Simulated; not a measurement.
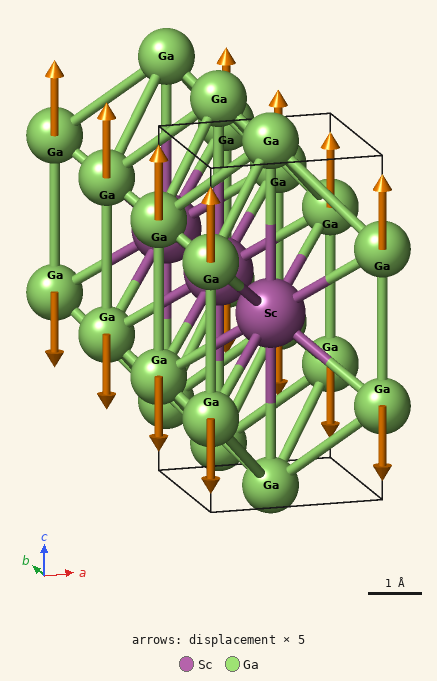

This is a relaxation of a crystal of ScGa$_{3}$ (a generated structure, set up in P4/mmm) (coarse preliminary run). The starting structure is drawn; orange arrows show the displacements (the part carried along by the change of the cell is left out), magnified 5 times.

Style: ball-and-stick. Shown: the cell of the calculation, repeated 1 × 3 × 1 with one cell outlined, slightly off an axis.

Theory: DFT PBE, scalar-relativistic, plane waves, PAW. Set-up: plane-wave cutoff 420 eV; k-point mesh 6 × 6 × 4; occupations gaussian; smearing width 0.1 eV; no spin polarisation; cell and atoms relaxed; force threshold 0.04 eV/Å; at most 70 steps.

Q: Describe the change and its energy.

A: The largest moves relative to the cell, 0.29 Å, are those of Ga atoms. Sc stays in place. Cell: a = b 3.392 → 3.454 Å (+1.8 %), c 6.717 → 6.186 Å (−7.9 %). Volume −4.5 %. Some distances before and after: Ga–Ga 3.654 → 2.777 Å, Ga–Ga 3.063 → 3.408 Å, Ga–Sc 3.358 → 3.093 Å, Ga–Ga 3.015 → 2.810 Å. The space group stays P4/mmm (No. 123). The energy falls by 119 meV per atom in 4 accepted moves (5 points after the start). Largest force component: 0.97 eV/Å at the start, 0.001 eV/Å at the end. Pressure: 0.18 GPa at the start and 0.03 GPa at the end. At 1 point the geometry stayed and the basis and grid were re-selected for the new cell (energy shift of 0.2 meV per atom at most each time). Cost: 29 s on 1 thread of AMD EPYC 7R43 64-Core Processor (Zen 3), on a shared host, peak memory 0.43 GiB.
